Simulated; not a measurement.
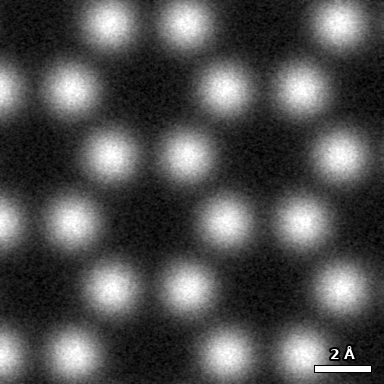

HAADF-like image of a crystal. Simulated incoherent Z contrast: every atom adds Z^1.6 spread by a probe of 1.30 Å full width; channelling and multiple scattering are left out. The probe carries 15 % of its weight in a tail 2.5 times as wide. The display is stretched by a gamma of 0.65; percentages refer to the linear signal. Shot noise and a slight drift were added.

What two-dimensional lattice does the image show, and how large is its cell?

Answer. The pattern repeats on a hexagonal net with a repeat of 4.8 Å.

What is the plane group of the image?

Answer. p6mm: sixfold points with mirror lines through them.

How many columns does the smallest repeating cell hold, and how many levels of brightness?

Answer. 2 columns in the primitive cell of 20.2 Å², all of one brightness.

The crystal is NdTe (P6_3mc, No. 186) seen along [001]. Model: a calculation's starting geometry; the starting structure was generated, so it need not be a known form of this composition.

The PBEsol cell relaxation behind this (4 atoms in its input) was stopped at its time limit after 5.1 min of wall time on 4 threads (processor not recorded). The program was a development build.
